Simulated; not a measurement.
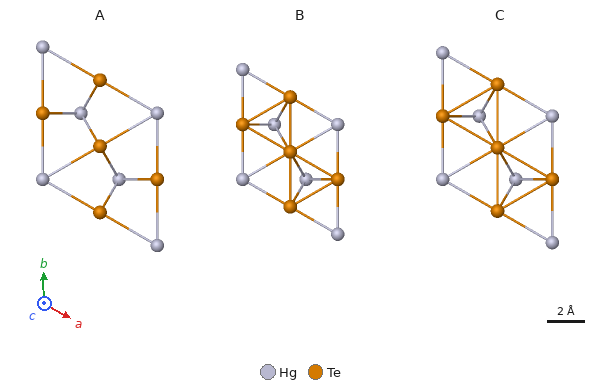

3 geometries from one relaxation of crystalline HgTe (a generated structure, set up in P6/mmm) (coarse preliminary run), in shuffled order. The picture is a ball-and-stick view of the cell of the calculation, seen along the c axis.

The calculation used an electronic-structure code, DFT PBE, scalar-relativistic, plane waves, PAW. (plane-wave cutoff 420 eV; k-point mesh 3 × 3 × 4; occupations gaussian; smearing width 0.1 eV; no spin polarisation; cell and atoms relaxed; force threshold 0.04 eV/Å; at most 70 steps)

Question: Order the frames from highest to lowest energy.

Answer: B, C, A. They are steps 0, 4, 12, at +415 meV per atom, +53.9 meV per atom relative to the last. The energy falls by 415 meV per atom in 9 accepted moves (12 points after the start). All forces vanish by symmetry, so only the cell relaxes. The pressure goes from 16.27 to −0.01 GPa. The line search rejected the trial step at point 7 of the run, counted from 0. At 2 points the geometry stayed and the basis and grid were re-selected for the new cell (energy shift of 17.8 meV per atom at most each time). No atom moves by more than 0.005 Å relative to the cell. Cell: a = b 6.075 → 7.324 Å (+20.6 %), c 5.028 → 4.412 Å (−12.2 %). Volume +27.6 %. Some distances before and after: Hg–Te 3.037 → 3.662 Å, Te–Te 3.037 → 3.662 Å, Hg–Te 3.065 → 3.055 Å. Bond angles that change, for instance: Hg–Te–Hg 69.8° → 87.6°, Te–Hg–Te 110.2° → 92.4°, Hg–Te–Hg 110.2° → 92.4°. The space group stays P6/mmm (No. 191). The run took 40 s on 1 thread of AMD EPYC 9R14 (Zen 4), with other jobs on the host, peak memory 0.56 GiB.
